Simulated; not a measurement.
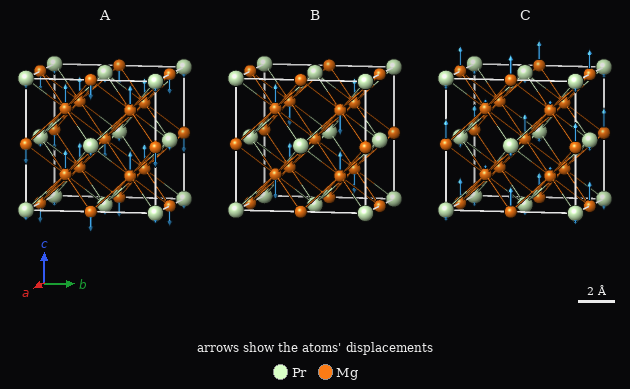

Three optical modes of crystalline PrMg₃ (a generated structure) at the zone centre, in no order (one member of each degenerate set). The blue arrows are the displacements of the atoms (eigenvector over the root of the mass), of arbitrary overall length and sign. A ball-and-stick model of the conventional cell (4 times the calculation's cell), seen slightly off an axis. Lengths and directions refer to the drawn axes.

All numbers below come from DFT PBE, scalar-relativistic, plane waves, PAW; 4f electrons in the core of a trivalent norm-conserving potential. Set-up: plane-wave cutoff 660 eV; k-point mesh 12 × 12 × 12; occupations fermi dirac; smearing width 0.15 eV; no spin polarisation.

The frequencies depend somewhat on the k-mesh and the smearing.

### Rank the modes by frequency, softest first.

C (160 cm⁻¹), B (188 cm⁻¹), A (227 cm⁻¹). C, T₁u: The Mg (4b) and Mg (8c) sublattices move against the Pr sublattice, along c; the kinetic energy is shared as Mg 75 %, Pr 25 %. B, T₂g: The Pr and Mg (4b) atoms stay at rest; all motion is along c; atoms of one kind move against one another, with no net shift of their sublattice. A, T₁u: The Mg (8c) sublattice moves against the Mg (4b) and Pr sublattices, along c; the kinetic energy is shared as Mg 91 %, Pr 9 %. The crystal is metallic in this run.

Run time: the PBE phonon run behind this took 17 min of wall time on one thread of Intel Xeon at 2.5 GHz (Skylake/Cascade Lake), with a peak memory of 2 GiB. Launch command: `dft run input.yaml --threads 1 --pin off --max-ram 2560MiB --backend cpu --events-out ev --progress --plain --runs-dir out`. The host was shared with other jobs. The program was a development build.
